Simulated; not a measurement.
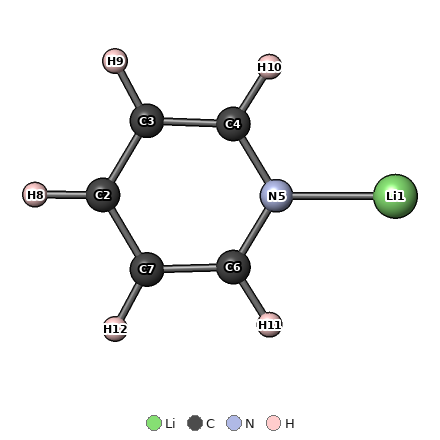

The system is C5H5LiN, charge +1; the picture shows the reference structure. The turn is about an axis along (−0.70, −0.70, 0.09) in the frame of the relaxed pair, normal to the line between the partners. Coordinates scanned: (1) distance N5···Li1; (2) turn of Li1 about N5. Grid: 13 × 13 points. At 40 points there is no value (left out of the scan, as a rule where atoms come close). Points are written as (first, second). Energies: kJ/mol, counted from the lowest grid point. Energies and slopes of some neighbouring points disagree (a jump in structure or state, or too coarse a mesh). The calculation used RKS PBE-D4/def2-SVPD.

Its coordinates:

```
atom    x (Å)    y (Å)    z (Å)
  Li   2.0312  -2.1943  -1.2532
   C  -0.9328   1.0073   0.5757
   C  -0.8910   0.7835  -0.8080
   C  -0.0006  -0.1714  -1.3071
   N   0.8261  -0.8920  -0.5100
   C   0.7790  -0.6690   0.8264
   C  -0.0812   0.2666   1.4081
   H  -1.6214   1.7508   1.0007
   H  -1.5394   1.3402  -1.4970
   H   0.0525  -0.3667  -2.3892
   H   1.4578  -1.2638   1.4569
   H  -0.0801   0.4087   2.4966
```

Range: distance N5···Li1 from 1.616 to 3.616 Å; turn of Li1 about N5 from −90 to 90°.

### What will the energy surface look like?

The lowest grid point is at (1.903 Å, 0°). The highest grid point, (1.616 Å, 60°), lies 301 kJ/mol above the lowest.

```csv
"turn of Li1 about N5 ↓, distance N5···Li1 →",1.616,1.678,1.779,1.903,2.045,2.203,2.374,2.556,2.750,2.953,3.165,3.387,3.616
90,–,–,–,–,–,–,–,–,–,–,–,222,181
75,–,–,–,–,–,–,–,–,–,264,200,172,163
60,301,275,244,217,193,172,155,143,137,136,140,145,149
45,90,73,56,48,50,58,71,86,100,109,122,135,145
30,55,39,24,18,23,34,50,64,79,97,112,126,138
15,46,29,12,5,9,20,36,50,68,86,103,118,131
0,44,25,7,0,3,15,30,45,63,82,99,115,128
−15,46,28,12,5,9,20,36,50,68,86,103,118,131
−30,55,39,24,18,23,34,50,64,79,97,112,126,138
−45,90,73,56,48,50,58,71,85,100,109,122,135,145
−60,299,274,243,215,192,171,154,143,137,136,140,145,149
−75,–,–,–,–,–,–,–,–,–,263,200,172,163
−90,–,–,–,–,–,–,–,–,–,–,–,222,181
```

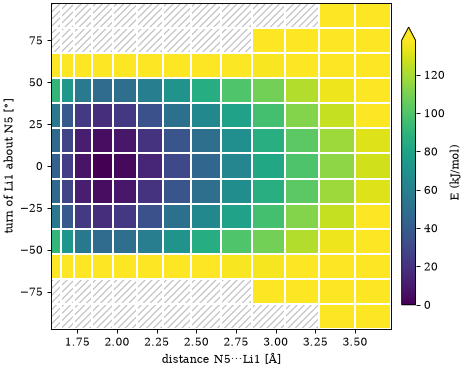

The picture shows one coloured cell a grid point, one colour for all values above the top of the scale, hatched blanks where no value was computed.

The whole map (129 points run) took 32 min on 1 thread of Arm Neoverse N1, with other jobs on the host.
